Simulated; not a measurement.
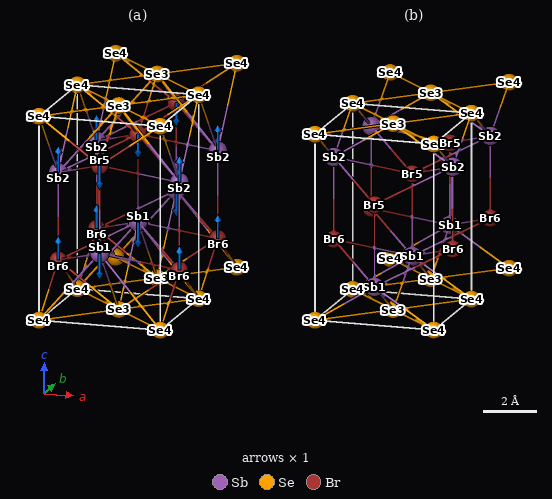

The structure of crystalline SbSeBr (built on the LiBeP-129 type type) before (left) and after (right) a relaxation, at one scale. The blue arrows give the displacements (the part carried along by the change of the cell is left out), at their true length.

Style: ball-and-stick. Shown: the cell of the calculation, repeated 1 × 2 × 1 with one cell outlined, slightly off an axis.

The calculation used DFT, PBEsol, plane waves, PAW. (plane-wave cutoff 420 eV; k-point mesh 4 × 4 × 4; occupations fermi dirac; smearing width 0.03 eV; no spin polarisation; cell and atoms relaxed; force threshold 0.01 eV/Å; at most 120 steps)

**Summarise the run.**

Over 10 accepted moves (11 points after the start) the energy falls by 6.899 eV per cell of the calculation. The largest force component goes from 1.2 to 0.0024 eV/Å. The pressure goes from −6.27 to −0.01 GPa. At 1 point the geometry stayed and the basis and grid were re-selected for the new cell (energy shift of 3.3 meV per cell of the calculation at most each time). The largest moves relative to the cell, 1.07 Å, are those of Sb1 and Sb2. Sb1 goes along −c. Largest moves by element: Sb 1.07 Å, Br 0.98 Å. Se stays in place. The volume changes by −12.3 %, with a = b 4.801 → 4.708 Å (−1.9 %), c 7.976 → 7.275 Å (−8.8 %). Near-neighbour distances that change, for instance: Sb1–Se3 3.697 → 2.789 Å, Se3–Br5 2.962 → 3.480 Å, Sb1–Br5 3.430 → 3.217 Å, Se3–Se4 3.394 → 3.329 Å. The space group stays P4/nmm (No. 129).

The PBEsol relaxation behind this (6 atoms in its input) took 2.1 min (wall time) on 2 threads of Intel Xeon at 2.5 GHz (Skylake/Cascade Lake), with a peak memory of 0.56 GiB. Command: `dft run input.yaml --threads 2 --pin off --max-ram 2211MiB --backend cpu --events-out ev --progress --plain --runs-dir out`. The host was shared, so the time is rough. The program was a development build.
